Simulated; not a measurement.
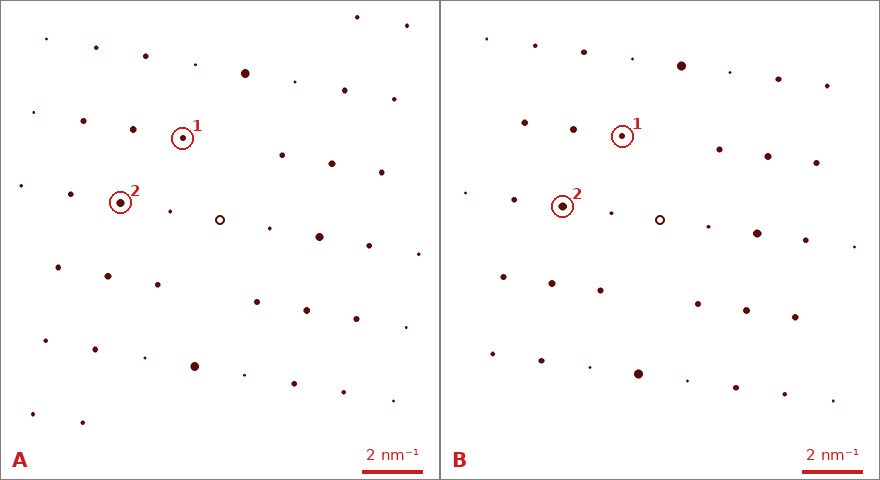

Kinematic electron diffraction patterns (300 kV, B = 0.5 Å², same scale) along [100] of the run's own cell, for the start and the end of one relaxation of LiSi with DFT PBE, scalar-relativistic, plane waves, PAW. k mesh 8×10×6. The start is a generated model structure, and the relaxation ends in the nearest stationary point of its symmetry, not necessarily the ground state. Spot 1 is 0 -1 -1 and spot 2 is 0 0 -2 in both.

Start structure:

```yaml
crystal:
  lattice:
    - [5.39915, 0.00000, 0.00000]
    - [0.00000, 3.96922, 0.00000]
    - [-1.77769, 0.00000, 5.85381]
  atoms:
    - { symbol: Li, position: [0.63699, 0.75000, 0.66314] }
    - { symbol: Li, position: [0.33209, 0.25000, 0.83536] }
    - { symbol: Li, position: [0.36301, 0.25000, 0.33686] }
    - { symbol: Li, position: [0.66791, 0.75000, 0.16464] }
    - { symbol: Si, position: [0.12627, 0.75000, 0.07772] }
    - { symbol: Si, position: [0.87373, 0.25000, 0.92228] }
    - { symbol: Si, position: [0.87494, 0.25000, 0.51364] }
    - { symbol: Si, position: [0.12506, 0.75000, 0.48636] }
```

### Which pattern belongs to the start structure, and which to the relaxed one?

A is the start: its cell gives d(1) = 3.285 Å, d(2) = 2.927 Å and an angle of 55.9°. B is the relaxed structure, with d(1) = 3.209 Å (-2.3 %), d(2) = 3.007 Å (+2.7 %) and 57.8°.

### What did the relaxation do to the structure and the energy?

The volume changed by +1.1 % to 15.85 Å³ an atom; with the mean shift removed, the atoms moved by up to 0.10 Å relative to the cell; the space group stayed P2_1/m (No. 11); the free energy fell by 6.2 meV an atom. Relaxed cell: a = 5.558 Å, b = 3.794 Å, c = 6.250 Å, α = 90.00°, β = 105.77°, γ = 90.00°.

Run time: the PBE cell relaxation behind this (8 atoms in its input) needed 4.8 min of wall time on one thread of Arm Neoverse V1, with a peak memory of 0.63 GiB. Command: `dft run input.yaml --threads 1 --pin off --max-ram 2560MiB --backend cpu --events-out ev --progress --plain --runs-dir out`. The host was shared, so the time is rough. The program was a development build.
